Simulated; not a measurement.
System: CdO, space group P6_3mc (No. 186) (cell built by us, not taken from a database).

Input file:
```
crystal:
  lattice:
    - [3.6463693211, 0.0, 0.0]
    - [-1.8231846606, 3.1578484637, 0.0]
    - [0.0, 0.0, 11.7556535447]
  atoms:
    - { symbol: Cd, position: [0.6666666667, 0.3333333333, 0.8446679758] }
    - { symbol: Cd, position: [0.3333333333, 0.6666666667, 0.3446679758] }
    - { symbol: Cd, position: [0.0, 0.0, 0.5949498679] }
    - { symbol: Cd, position: [0.0, 0.0, 0.0949498679] }
    - { symbol: O, position: [0.6666666667, 0.3333333333, 0.6554198852] }
    - { symbol: O, position: [0.3333333333, 0.6666666667, 0.1554198852] }
    - { symbol: O, position: [0.0, 0.0, 0.404962271] }
    - { symbol: O, position: [0.0, 0.0, 0.904962271] }
basis:
  ecutwfc: 420
kpoints:
  mp_grid: { grid: [12, 12, 4] }
hamiltonian:
  xc: pbe
scf:
  occupations: { method: fermi_dirac, width: 0.15 }
output:
  forces: true
  stress: true
  eigenvalues: true
elastic:
  mode: relaxed_ion
  amplitude: 0.005
  stencil: two_point
```

Launched with:
```bash
dft run input.yaml --threads 4 --pin off --max-ram 8192MiB --backend cpu --events-out ev --progress --plain --runs-dir out
```

How it was computed, with an electronic-structure code: elastic stress-strain coefficients at zero temperature from small strains of the given cell, Voigt order xx yy zz yz xz xy, Cartesian axes of the cell vectors; plane waves with PAW datasets, Γ-centred k mesh. Level: PBE, no spin polarisation.

```tsv
setting	value
wave cutoff	420 eV
k mesh	12×12×4
occupations	Fermi–Dirac
smearing width	0.15 eV
ions	relaxed
strain amplitude	0.005
```

Describe the result: the sound velocities against the direction of travel in the xz plane, from the elastic constants and the density.

Along x the longitudinal wave runs at 4.37 km/s and the transverse ones at 1.65 and 1.64 km/s; along y the longitudinal wave runs at 4.37 km/s and the transverse ones at 1.65 and 1.64 km/s; along z the longitudinal wave runs at 4.40 km/s and the transverse ones at 1.64 and 1.64 km/s; along x + y they run at 4.37, 1.65 and 1.64 km/s (density 6.3 g/cm³). Over all directions E runs from 48 to 70 GPa, a ratio of 1.45. E is 53 GPa along x, 53 GPa along y and 70 GPa along z, and 48 GPa along the body diagonal x + y + z. The Hill averages are K = 92 GPa and G = 19 GPa, Poisson's ratio 0.41; K/G = 4.95.

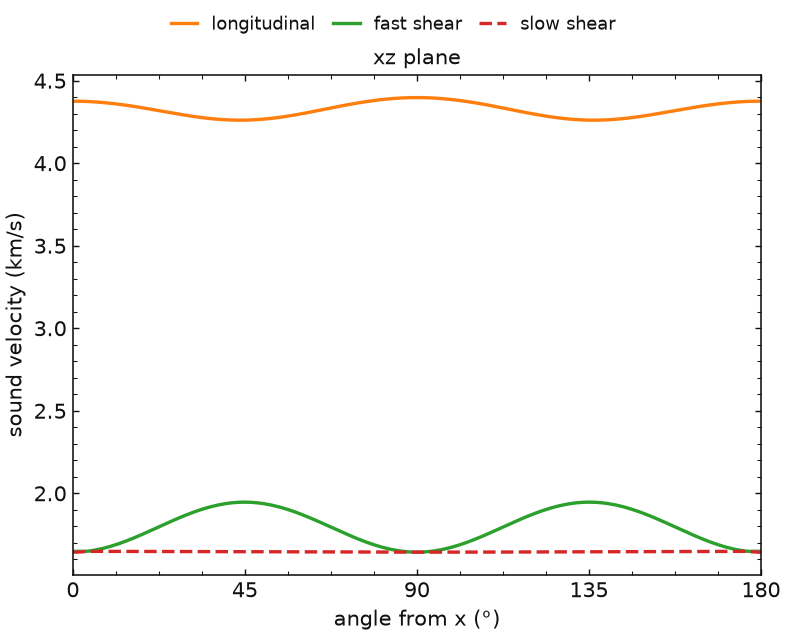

Limits of the calculation: metal sensitive to the k mesh; no spin polarisation, a magnetic state may lie lower.

Cost: the PBE elastic-constant run behind this (8 atoms in its input) took 14 min (wall time) on 4 threads of Arm Neoverse V2, with a peak memory of 1.4 GiB. The host was shared, so the time is rough. The program was a development build.
